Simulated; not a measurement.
## Single-point calculation, with input and output: Ga22Al10As32

The run: single-point calculation of Ga22Al10As32 (64 atoms in the cell). Method and program: DFT, r2SCAN, PAW, plane waves.

The structure was built on a prototype by a generator; it need not be a known phase.

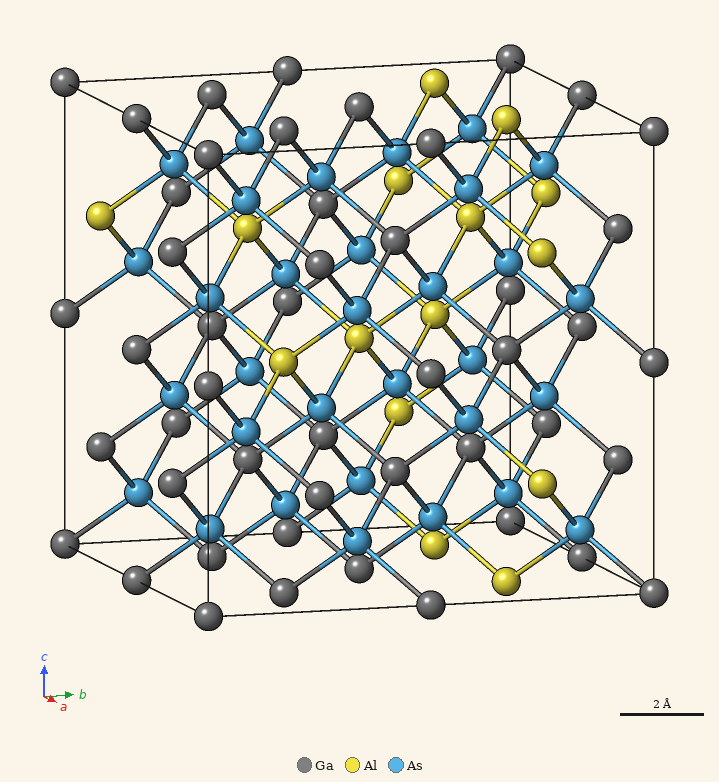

Figure 1. The structure as given in the input (ball-and-stick view of the cell of the calculation, seen slightly off an axis).

Summary:

| quantity | value |
| --- | --- |
| outcome | converged |
| space group (tolerance 0.01 Å) | P1 (1) |
| electrons treated | 796 |
| free energy | −244484.0070 eV |
| Fermi energy | 8.045 eV |
| largest force (length of the vector) | 0.062 eV/Å |
| hardware | 1 × NVIDIA GB300 Max-Q, 32 threads of Arm Neoverse-V2, 180 GiB of memory available, shared host |
| wall time | 5.8 s (CPU time 26 s) |
| peak memory | 4.2 GiB |

Notes:

The k-point mesh may be coarse for a cell of this size, so the results may not be converged.

Input file:
```yaml
crystal:
  lattice:
    - [11.328888, 0.000000, 0.000000]
    - [0.000000, 11.328888, 0.000000]
    - [0.000000, 0.000000, 11.328888]
  atoms:
    - { symbol: Ga, position: [0.999857, 0.000648, 0.000733] }
    - { symbol: Ga, position: [0.000010, 0.000665, 0.499972] }
    - { symbol: Ga, position: [0.000356, 0.499758, 0.000517] }
    - { symbol: Ga, position: [0.000219, 0.500031, 0.501045] }
    - { symbol: Ga, position: [0.500158, 0.000271, 0.000696] }
    - { symbol: Ga, position: [0.500414, 0.000218, 0.500235] }
    - { symbol: Ga, position: [0.500479, 0.499736, 0.000794] }
    - { symbol: Ga, position: [0.249850, 0.250229, 0.000457] }
    - { symbol: Ga, position: [0.249496, 0.250532, 0.500348] }
    - { symbol: Ga, position: [0.749949, 0.250479, 0.000387] }
    - { symbol: Ga, position: [0.749887, 0.750556, 0.500322] }
    - { symbol: Ga, position: [0.250563, 0.000579, 0.250502] }
    - { symbol: Ga, position: [0.250481, 0.500016, 0.250367] }
    - { symbol: Ga, position: [0.250162, 0.499907, 0.750878] }
    - { symbol: Ga, position: [0.750224, 0.000166, 0.250152] }
    - { symbol: Ga, position: [0.750310, 0.000199, 0.750717] }
    - { symbol: Ga, position: [0.750442, 0.500176, 0.250607] }
    - { symbol: Ga, position: [0.750361, 0.499944, 0.750727] }
    - { symbol: Ga, position: [0.000237, 0.250210, 0.250162] }
    - { symbol: Ga, position: [0.999757, 0.250568, 0.750207] }
    - { symbol: Ga, position: [0.499846, 0.249997, 0.249786] }
    - { symbol: Ga, position: [0.500032, 0.750505, 0.249999] }
    - { symbol: Al, position: [0.500237, 0.499884, 0.499678] }
    - { symbol: Al, position: [0.249377, 0.749706, 0.000058] }
    - { symbol: Al, position: [0.249619, 0.750472, 0.499125] }
    - { symbol: Al, position: [0.749654, 0.249663, 0.499812] }
    - { symbol: Al, position: [0.748850, 0.750017, 0.999393] }
    - { symbol: Al, position: [0.249221, 0.999864, 0.750391] }
    - { symbol: Al, position: [0.998964, 0.750437, 0.249746] }
    - { symbol: Al, position: [0.999430, 0.749481, 0.749926] }
    - { symbol: Al, position: [0.499040, 0.249349, 0.750492] }
    - { symbol: Al, position: [0.499479, 0.750081, 0.749144] }
    - { symbol: As, position: [0.125189, 0.125304, 0.125398] }
    - { symbol: As, position: [0.124687, 0.125596, 0.625212] }
    - { symbol: As, position: [0.125071, 0.624887, 0.125943] }
    - { symbol: As, position: [0.125874, 0.625201, 0.625442] }
    - { symbol: As, position: [0.625018, 0.125083, 0.125269] }
    - { symbol: As, position: [0.625243, 0.124984, 0.625757] }
    - { symbol: As, position: [0.625057, 0.625106, 0.125854] }
    - { symbol: As, position: [0.625468, 0.624873, 0.625146] }
    - { symbol: As, position: [0.374816, 0.374832, 0.125106] }
    - { symbol: As, position: [0.374928, 0.375362, 0.625405] }
    - { symbol: As, position: [0.374710, 0.874937, 0.124991] }
    - { symbol: As, position: [0.374446, 0.875404, 0.624527] }
    - { symbol: As, position: [0.875101, 0.375057, 0.125259] }
    - { symbol: As, position: [0.874626, 0.374877, 0.625083] }
    - { symbol: As, position: [0.873980, 0.875067, 0.124316] }
    - { symbol: As, position: [0.874947, 0.875549, 0.625061] }
    - { symbol: As, position: [0.375131, 0.125578, 0.375583] }
    - { symbol: As, position: [0.374269, 0.124679, 0.875796] }
    - { symbol: As, position: [0.375487, 0.625599, 0.375089] }
    - { symbol: As, position: [0.375613, 0.625070, 0.875758] }
    - { symbol: As, position: [0.875250, 0.125283, 0.374859] }
    - { symbol: As, position: [0.875022, 0.125484, 0.875399] }
    - { symbol: As, position: [0.875205, 0.625263, 0.375983] }
    - { symbol: As, position: [0.875036, 0.624785, 0.875673] }
    - { symbol: As, position: [0.124912, 0.375325, 0.375196] }
    - { symbol: As, position: [0.124863, 0.374846, 0.875229] }
    - { symbol: As, position: [0.124402, 0.875508, 0.374569] }
    - { symbol: As, position: [0.123964, 0.874922, 0.875359] }
    - { symbol: As, position: [0.625200, 0.374931, 0.374627] }
    - { symbol: As, position: [0.624662, 0.374692, 0.874914] }
    - { symbol: As, position: [0.624920, 0.875098, 0.374981] }
    - { symbol: As, position: [0.624096, 0.875131, 0.874549] }
kpoints:
  mp_grid: { grid: [1, 1, 1] }
hamiltonian:
  xc: r2scan
scf:
  occupations: { method: fermi_dirac, width: 0.01 }
output:
  forces: true
  eigenvalues: true
  populations: true
  eigenstates: { kpoints: [[0, 0, 0]], e_range: [-6.0, 6.0], localisation: true }
```

Command:
```bash
dft run in.yaml --threads 32 --pin off --max-ram 171000MiB --runs-dir r --events-out ev --progress --plain --backend cuda --devices 0,
```

What the program printed:
```
Pseudopotentials: kind: paw
Functional definition: r2SCAN
  parameter k0 = 0.174
  parameter k1 = 0.065
  parameter a1 = 4.9479
  exchange = r2scan_x(k0 = k0, k1 = k1, a1 = a1)
  correlation = r2scan_c
Crystal: 64 atoms, lattice volume = 1453.991 Å³
Basis set: ecut = 500 eV, 37073 PW (Γ), exchange–correlation on 360×360×360 points (64 copies of the dense FFT grid, shifted against one another)
Bands: 478, of which v1, the nominal top of the filled ones, is band 398 counted from 1 (397 counted from 0)
Symmetry: 1 space group operations
Space group: P1 (ITA 1), of the structure as read, at distance tolerance 1.1e-4 Å
k-points: 1
Non-local potential: Ga, projectors of the file, l = 0: 2, l = 1: 2, l = 2: 3, l = 3: 1
Non-local potential: Al, projectors of the file, l = 0: 2, l = 1: 2, l = 2: 1
Non-local potential: As, projectors of the file, l = 0: 2, l = 1: 2, l = 2: 3, l = 3: 1
PAW form: soft (Blöchl's): semilocal exchange-correlation on the pseudo side does not see the compensation charge
PAW frozen core: Ga, regenerated for the run's functional (the file was generated under x = pbe(κ = 0.804, μ = 0.2195149727645171), c = pbe(β = 0.06672455060314922))
PAW frozen core: Al, regenerated for the run's functional (the file was generated under x = pbe(κ = 0.804, μ = 0.2195149727645171), c = pbe(β = 0.06672455060314922))
PAW frozen core: As, regenerated for the run's functional (the file was generated under x = pbe(κ = 0.804, μ = 0.2195149727645171), c = pbe(β = 0.06672455060314922))
PAW one-centre angular grid: Ga, 590 points (default); XC on 160 Gauss nodes
PAW one-centre angular grid: Al, 302 points (default); XC on 160 Gauss nodes
PAW one-centre angular grid: As, 590 points (default); XC on 160 Gauss nodes
Initial density: superposition of atomic densities (neutral atoms: chi_scale 0, normalization atom), corrected by the library's trained network
Initial wavefunctions: pseudopotential atomic-orbital guess
Functional: x = r2scan, c = r2scan; τ floored in thin density (d = 2e-4 eV/Å³)
SCF iter   1: F=—  HF=-244483.532807 eV  |F-HF|=—  |Δ(HF+E_count)|=         —  Δρ=8.16e-3  dr2=6.05e-1  dr2_τ=2.10e-1  ethr=1.77e-3  ⟨swp⟩=7.0  Hψ=1595  notcnv=0  defer=46
preconditioner: auto → Resta (q_TF=auto, 2.468 Å⁻¹)  ε∞=3.2  [insulator: Δε(μ)=1.300 eV  Ē_g=14.214 eV  σ=0.010 eV  W_gap=1.00  n_scr=364 (ndim 8)  ℏωp=21.2 eV  f_vac=0.056  D(μ)=0.00/eV (n_scr^D=0)  ε∞_Penn≈3.2]
SCF iter   2: F=—  HF=-244484.008551 eV  |F-HF|=—  |Δ(HF+E_count)|=   4.76e-1  Δρ=2.99e-3  dr2=1.19e-1  dr2_τ=1.43e-3  ethr=7.60e-5  ⟨swp⟩=3.0  Hψ=965  notcnv=0  defer=71
SCF iter   3: F=—  HF=-244484.004345 eV  |F-HF|=—  |Δ(HF+E_count)|=   4.21e-3  Δρ=2.05e-3  dr2=4.06e-2  dr2_τ=3.27e-4  ethr=1.50e-5  ⟨swp⟩=2.0  Hψ=654  notcnv=0  defer=71
SCF iter   4: F=—  HF=-244484.006984 eV  |F-HF|=—  |Δ(HF+E_count)|=   2.64e-3  Δρ=2.96e-4  dr2=8.75e-4  dr2_τ=3.34e-5  ethr=5.10e-6  ⟨swp⟩=2.0  Hψ=650  notcnv=0  defer=71
SCF iter   5: F=—  HF=-244484.003837 eV  |F-HF|=—  |Δ(HF+E_count)|=   3.15e-3  Δρ=1.53e-4  dr2=2.28e-4  dr2_τ=5.28e-6  ethr=1.10e-7  ⟨swp⟩=2.0  Hψ=805  notcnv=0  defer=71
SCF iter   6: F=—  HF=-244484.004018 eV  |F-HF|=—  |Δ(HF+E_count)|=   1.81e-4  Δρ=4.08e-5  dr2=3.34e-5  dr2_τ=3.35e-7  ethr=2.86e-8  ⟨swp⟩=2.0  Hψ=641  notcnv=0  defer=71
SCF iter   7: F=—  HF=-244484.007021 eV  |F-HF|=—  |Δ(HF+E_count)|=   3.00e-3  Δρ=1.12e-5  dr2=2.98e-6  dr2_τ=1.43e-8  ethr=4.19e-9  ⟨swp⟩=2.0  Hψ=535  notcnv=0  defer=71
SCF iter   8: F=—  HF=-244484.007022 eV  |F-HF|=—  |Δ(HF+E_count)|=   9.80e-7  Δρ=3.73e-6  dr2=4.99e-7  dr2_τ=4.01e-9  ethr=3.75e-10  ⟨swp⟩=2.0  Hψ=805  notcnv=0  defer=71
SCF iter   9: F=-244484.007022 eV  HF=-244484.007022 eV  |F-HF|=2.51e-8  |Δ(HF+E_count)|=   7.90e-8  Δρ=1.86e-6  dr2=6.11e-8  dr2_τ=4.35e-10  ethr=1.26e-11  ⟨swp⟩=14.0  Hψ=2915  notcnv=0
SCF 1 converged in 9 iterations: F = -244484.007022 eV  dr2 = 6.11e-8
  greatest PAW one-centre occupation: 0.999 electrons in one spin orbital (limit 2), on the As atom at site 62 (counted from 0), in its partial waves of l = 2
```

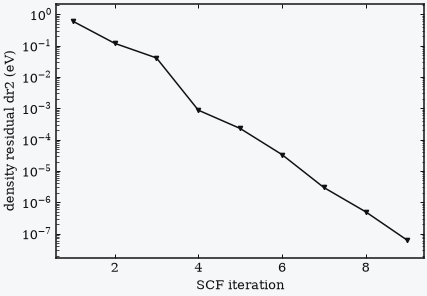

Figure 2. Convergence of the self-consistent field: density residual dr2 against the SCF iteration. The residual falls at every step.

```
NSCF: frozen V_eff on 1 k-points
SCF converged after 9 iterations
Free energy (F): -244484.007022 eV
Harris-Foulkes:  -244484.007022 eV  (|F-HF|=2.51e-8)
Internal energy: -244484.007022 eV  (E = F + TS)
E sigma→0 (E₀):  -244484.007022 eV
Fermi energy:    8.044539 eV
--- Per-component energies (eV) ---
  E_band       = -10144.987972
  E_kinetic    = 6090.222151
  E_local      = -113660.737385  (includes V_loc(G=0)·N_el)
  E_nonlocal   = -11933.561667
  E_hartree    = 57928.936326
  E_xc         = -4115.966740
  E_vxc        = -4319.435706  (∫ρ·V_xc dr)
  E_paw        = -107976.232229  (= ΣΔE_a)
  E_vpaw       = -2398.837829  (= ΣTr[D̂ρ^β])
  E_aug_tail   = -0.001039  (compensation charges beyond the density's cutoff)
  E_vtau       = 219.507246  (kinetic-family band-sum trace: ∫τ·v_τ [+ j·A + Jᵃ·Aᵃ] dr)
  E_ewald      = -70755.060773
  E_core_change = -61.605665  (= ΣΔE_core)
  E_smearing   = -0.000000  (= −TS)
  E_closure    = 0.000000  (closes the sum)
  Σ components = -244484.007022   (vs F -244484.007022, Δ=0.00e0)
--- Forces (eV/Å), atoms counted from 1 ---
  atom   1  Ga    -0.02138960    -0.00188775    -0.00786334
  atom   2  Ga    -0.00742044     0.00642578    -0.01622320
  atom   3  Ga    -0.00202687    -0.00039795     0.00452774
  atom   4  Ga     0.00558993    -0.00264707    -0.00107165
  atom   5  Ga    -0.02492852    -0.00619087    -0.01376272
  atom   6  Ga    -0.00498407     0.00698134    -0.00191127
  atom   7  Ga     0.00053052    -0.00711335     0.00206585
  atom   8  Ga    -0.01027366    -0.01462735    -0.01061775
  atom   9  Ga     0.00848728     0.00596442    -0.00127169
  atom  10  Ga    -0.01372929    -0.00949611    -0.00581663
  atom  11  Ga    -0.00247703    -0.01866667     0.00184615
  atom  12  Ga    -0.01745538    -0.00905716    -0.00947106
  atom  13  Ga     0.00256582     0.00169434     0.00967926
  atom  14  Ga     0.00644729     0.00067149     0.00055250
  atom  15  Ga    -0.00301555     0.00735552    -0.00414976
  atom  16  Ga    -0.02324129    -0.01053834    -0.01565078
  atom  17  Ga    -0.00571985     0.00125750    -0.00377166
  atom  18  Ga     0.00339736    -0.00728569    -0.01012097
  atom  19  Ga    -0.00290260    -0.00623476    -0.00578051
  atom  20  Ga    -0.00873667    -0.00740557    -0.01873185
  atom  21  Ga     0.01071509     0.00691291     0.00815076
  atom  22  Ga    -0.01722917    -0.01438062    -0.00521449
  atom  23  Al     0.00954284     0.01791143    -0.00090595
  atom  24  Al     0.00418972    -0.00461676     0.01579905
  atom  25  Al     0.02091878     0.00994056     0.00978439
  atom  26  Al     0.02057422     0.00083333    -0.00473634
  atom  27  Al     0.02076637     0.00941745     0.02264166
  atom  28  Al     0.01335301     0.01409412     0.00541351
  atom  29  Al     0.02951957     0.00756998     0.01212274
  atom  30  Al     0.01274009     0.00795565     0.01556910
  atom  31  Al     0.00916873     0.00587544     0.01013071
  atom  32  Al     0.02743725     0.00223317     0.00777038
  atom  33  As     0.01118633     0.02222013     0.00783971
  atom  34  As     0.01064515    -0.02441134     0.02691406
  atom  35  As    -0.02592546     0.03731062    -0.03233409
  atom  36  As    -0.03893513     0.04216628    -0.01181198
  atom  37  As     0.00585651     0.01277293     0.00374532
  atom  38  As    -0.01651887     0.04481061    -0.02534610
  atom  39  As     0.02339297     0.02855235    -0.04553826
  atom  40  As    -0.05355697     0.02035649     0.00973443
  atom  41  As    -0.00111271     0.00335114     0.00684829
  atom  42  As     0.02696911    -0.03312442    -0.01771523
  atom  43  As     0.01504402     0.00085131     0.00581529
  atom  44  As    -0.03179116    -0.04666976     0.02095417
  atom  45  As     0.01054027     0.00574536     0.00800130
  atom  46  As    -0.01102500    -0.01411862     0.00337612
  atom  47  As     0.01175805    -0.04304278     0.01565065
  atom  48  As     0.02444449    -0.03850643     0.01564387
  atom  49  As     0.00890380     0.00587120     0.00214860
  atom  50  As     0.01649188     0.01590004    -0.03212621
  atom  51  As    -0.03339839    -0.01167261     0.02244953
  atom  52  As    -0.02877795     0.03487238    -0.03204003
  atom  53  As    -0.03135820     0.01253659     0.02974436
  atom  54  As     0.01733679     0.01359622     0.01264044
  atom  55  As     0.00545583     0.03026707    -0.03231504
  atom  56  As    -0.01499746     0.03631005    -0.01492241
  atom  57  As     0.00709571    -0.00263017     0.00014623
  atom  58  As     0.01176882     0.00535538     0.01653591
  atom  59  As     0.00812595    -0.04865868     0.01511203
  atom  60  As     0.03360288    -0.03550789    -0.03530616
  atom  61  As    -0.02795244    -0.03502113     0.04270418
  atom  62  As    -0.00325387    -0.00314469     0.00801629
  atom  63  As     0.01182482     0.00878972     0.00447635
  atom  64  As     0.01774612    -0.03767458     0.01197868
  max |Σ_I F_I| component: 2.47e-6 eV/Å
--- Band table (eV) ---
  k-point 0: bands = ["-28.2188", "-28.2181", "-28.2175", "-28.2157", "-28.2155", "-28.2154", "-28.2149", "-28.2143", "-28.2141", "-28.2137", ... 268 levels left out ..., "-3.9901", "-3.9887", "-3.9800", "-3.9530", "-3.9430", "-3.9375", "-3.9217", "-3.8924", "-3.8720", "-3.8232", "-3.8182", "-3.8048", "-3.7954", "-3.7420", "-3.7342", "-3.1046", "-3.0997", "-3.0989", "-3.0565", "-3.0500", "-3.0378", "-3.0355", "-3.0235", "-3.0153", "0.5676", "0.6711", "0.7073", "0.7215", "0.7241",
      "0.7635", "0.8175", "0.9049", "0.9680", "1.0184", "1.2402", "1.2504", "1.4611", "1.7171", "1.7255", "1.7330", "1.7434", "1.8732", "2.0041", "2.0575", "2.0794", "2.1883", "2.2276", "2.3866", "2.4250", "3.3414", "3.4809", "3.5373", "3.5775", "3.6742", "3.8124", "3.8334", "3.8453", "3.8467", "3.8537", "3.8569", "3.8812", "4.0487", "4.0504", "4.0569", "4.0602", "4.0635", "4.0683", "4.0952", "4.1020",
      "4.1068", "4.1075", "4.1082", "4.1104", "4.1128", "4.1136", "4.1203", "4.1215", "4.1332", "4.1468", "4.7556", "4.7592", "4.7598", "4.7599", "4.7609", "4.7653", "5.6719", "5.6803", "5.7045", "5.7273", "5.7303", "5.7331", "5.7367", "5.7381", "5.7495", "5.7596", "5.7840", "5.7850", "6.1705", "6.1760", "6.1835", "6.1849", "6.1984", "6.2021", "6.2064", "6.2166", "6.2220", "6.2226", "6.2362", "6.2390",
      "6.2715", "6.2763", "6.2785", "6.2808", "6.3036", "6.3045", "6.3058", "6.3061", "7.3546", "7.3607", "7.3625", "8.7183", "8.8614", "8.9276", "9.1053", "9.1115", "9.1165", "9.1769", "9.2203", "9.3011", "9.5096", "9.6625", "9.7365", "9.7876", "9.8007", "9.8465", "9.8986", "9.9841", "10.4894", "10.4959", "10.5147", "10.5272", "10.5798", "10.5951", "10.7306", "10.7473", "10.7476", "10.7732", "10.9745", "10.9909",
      "11.1003", "11.1338", "11.1747", "11.2195", "11.3005", "11.3935", "11.5889", "11.5891", "11.5908", "12.1508", "12.1997", "12.2214", "12.2569", "12.2790", "12.2964", "12.3037", "12.3197", "12.3350", "12.3597", "12.4044", "12.4239", "12.4378", "12.4456", "12.5152", "12.5635", "12.6950", "12.7389", "12.8867", "13.0488", "13.3210", "13.3387", "13.3415", "13.3482", "13.3562", "13.3670", "13.3992", "13.4082", "13.4161", "13.4328", "13.4485",
      "13.4546", "13.4741", "13.4827", "13.4883", "13.4902", "13.5018", "13.5035", "13.5104", "13.5171", "13.5340", "13.5417"]
--- Löwdin populations: 64 sites ---
  site symbol       q [e]
     0     Ga     12.8751
     1     Ga     12.8760
     2     Ga     12.8772
     3     Ga     12.8769
     4     Ga     12.8759
     5     Ga     12.8759
     6     Ga     12.8768
     7     Ga     12.8806
     8     Ga     12.8787
     9     Ga     12.8810
    10     Ga     12.8780
    11     Ga     12.8781
    12     Ga     12.8772
    13     Ga     12.8743
    14     Ga     12.8787
    15     Ga     12.8755
    16     Ga     12.8765
    17     Ga     12.8747
    18     Ga     12.8812
    19     Ga     12.8804
    20     Ga     12.8802
    21     Ga     12.8780
    22     Al      2.5261
    23     Al      2.5264
    24     Al      2.5261
    25     Al      2.5287
    26     Al      2.5283
    27     Al      2.5256
    28     Al      2.5279
    29     Al      2.5271
    30     Al      2.5275
    31     Al      2.5262
    32     As     15.0716
    33     As     15.1624
    34     As     15.2536
    35     As     15.2532
    36     As     15.0715
    37     As     15.2538
    38     As     15.1626
    39     As     15.2536
    40     As     15.0705
    41     As     15.2542
    42     As     15.1627
    43     As     15.3431
    44     As     15.0722
    45     As     15.1617
    46     As     15.2531
    47     As     15.1626
    48     As     15.0727
    49     As     15.2533
    50     As     15.2527
    51     As     15.2544
    52     As     15.1620
    53     As     15.0724
    54     As     15.1639
    55     As     15.2524
    56     As     15.0721
    57     As     15.0705
    58     As     15.2535
    59     As     15.3445
    60     As     15.2541
    61     As     15.1630
    62     As     15.0712
    63     As     15.2531
  spilling = 0.001878 (of n_electrons = 796.000000)
```
